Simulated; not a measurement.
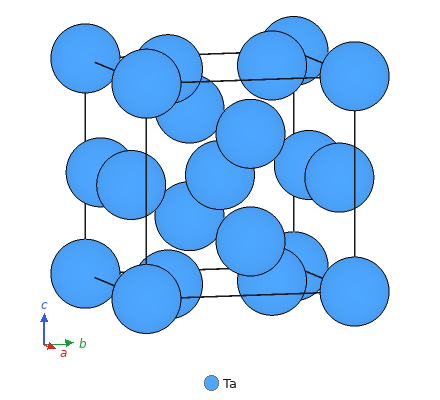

The structure; the drawing may span several cells.

Given this structure, coordinates from a relaxation with DFT, revPBE, plane waves (420 eV) with PAW, scalar-relativistic; the starting structure was generated, so it need not be a known form of this composition, written in its standard cell:

```yaml
crystal:
  lattice:
    - [5.33076, 0.00000, 0.00000]
    - [0.00000, 5.33076, 0.00000]
    - [0.00000, 0.00000, 5.33076]
  atoms:
    - { symbol: Ta, position: [0.00000, 0.00000, 0.00000] }
    - { symbol: Ta, position: [0.50000, 0.50000, 0.50000] }
    - { symbol: Ta, position: [0.25000, 0.00000, 0.50000] }
    - { symbol: Ta, position: [0.75000, 0.00000, 0.50000] }
    - { symbol: Ta, position: [0.50000, 0.25000, 0.00000] }
    - { symbol: Ta, position: [0.50000, 0.75000, 0.00000] }
    - { symbol: Ta, position: [0.00000, 0.50000, 0.25000] }
    - { symbol: Ta, position: [0.00000, 0.50000, 0.75000] }
```

What does the kinematic electron diffraction pattern along [001] look like at 100 kV (B = 0.5 Å²)?

The spots form a square net with both shortest vectors at d = 5.33 Å, 90.0° apart. They are 1 0 0 (itself extinct) and 0 1 0 (itself extinct). The pattern has symmetry 4mm. A screw axis and a glide plane both extinguish reflections such as 0 1 0, 1 0 0, 0 3 0; reflections such as 1 -1 0, 1 1 0, 2 -2 0 are allowed by the space group alone, but for these atoms absent or too weak to see.

Strongest reflections with d > 1.63 Å, one of each family (|F|² from tabulated Gaussian fits of the electron scattering factors, times a small damping for the curvature of the Ewald sphere):

| hkl | d (Å) | I (strongest = 100) |
| --- | --- | --- |
| 2 0 0 | 2.665 | 92 |
| 2 1 0 | 2.384 | 77 |

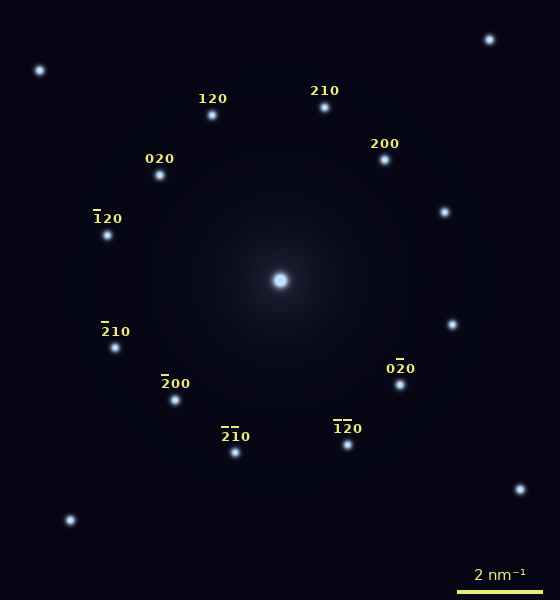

Calculated pattern, seen from the source side with [001] pointing towards the source.

Time and hardware: the revPBE relaxation behind this (8 atoms in its input) took 6 s of wall time on 4 threads of Intel Xeon 6975P-C (Granite Rapids), with a peak memory of 0.62 GiB. Launch command: `dft run input.yaml --threads 4 --pin off --max-ram 8192MiB --backend cpu --events-out ev --progress --plain --runs-dir out`. The host was shared, so the time is rough. The program was a development build.
